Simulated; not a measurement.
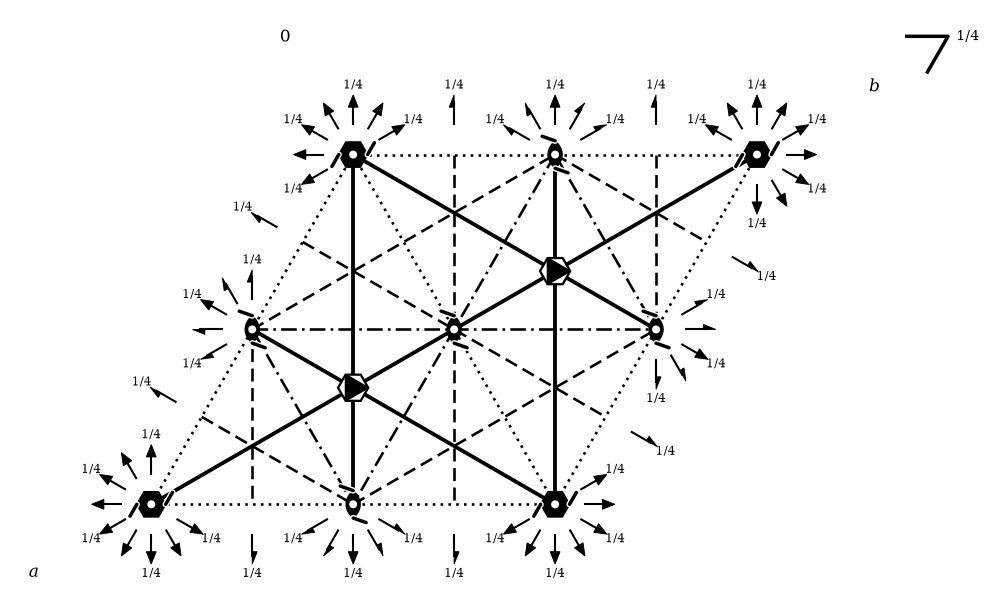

Symmetry elements of a space group, projected down c, computed from the operations of a computed or model structure of composition AlAs, which need not be its known form.

Graphical symbols as in the International Tables (origin upper left, heights as fractions; handed screw axes are marked by their printed symbols).

> Give the Hermann–Mauguin symbol and number.

P6_3/mmc, No. 194; primitive hexagonal, point group 6/mmm, 24 general positions a cell.

> List the elements shown.

−6 axes along c at (1/3, 2/3), (2/3, 1/3); 6₃ axes along c at (0, 0); 2₁ axes along c at (0, 1/2), (1/2, 0), (1/2, 1/2); inversion centres at (0, 0), (0, 1/2), (1/2, 0), (1/2, 1/2); mirror planes holding c and [1 2 0] or [2 1 0] or [−1 1 0]; in-plane glide planes holding c and [1 2 0] or [2 1 0] or [−1 1 0]; c glide planes normal to a*, at x = 0; n glide planes normal to a*, at x = 1/2; c glide planes normal to b*, at y = 0; n glide planes normal to b*, at y = 1/2; c glide planes holding c and [1 1 0]; diagonal glide planes holding c and [1 1 0]; a mirror plane normal to c at height 1/4; 2 axes along [1 1 0] at height 0; 2 axes along [1 2 0] at height 1/4; 2 axes along [2 1 0] at height 1/4; 2 axes along [−1 1 0] at height 1/4; 2 axes along a at height 0; 2 axes along b at height 0; 2₁ axes along [1 1 0] at height 0; 2₁ axes along [1 2 0] at height 1/4; 2₁ axes along [2 1 0] at height 1/4; 2₁ axes along [−1 1 0] at height 1/4; 2₁ axes along a at height 0; 2₁ axes along b at height 0. Heights repeat every half period; positions are (a, b) fractions, modulo 1.

> Write the general positions (in any order).

x, y, z
−x, −y, −z
x−y, x, z+1/2
−x+y, −x, −z+1/2
−y, x−y, z
y, −x+y, −z
−x, −y, z+1/2
x, y, −z+1/2
−x+y, −x, z
x−y, x, −z
y, −x+y, z+1/2
−y, x−y, −z+1/2
−y, −x, −z+1/2
y, x, z+1/2
−x, −x+y, −z
x, x−y, z
−x+y, y, −z+1/2
x−y, −y, z+1/2
y, x, −z
−y, −x, z
x, x−y, −z+1/2
−x, −x+y, z+1/2
x−y, −y, −z
−x+y, y, z

The PBE single point behind this (8 atoms in its input) took 2.4 min (wall time) on one thread of Arm Neoverse V1, with a peak memory of 0.83 GiB. The command was `dft run input.yaml --threads 1 --pin off --max-ram 2048MiB --backend cpu --events-out ev --progress --plain --runs-dir out`. The host was shared, so the time is rough. The program was a development build.
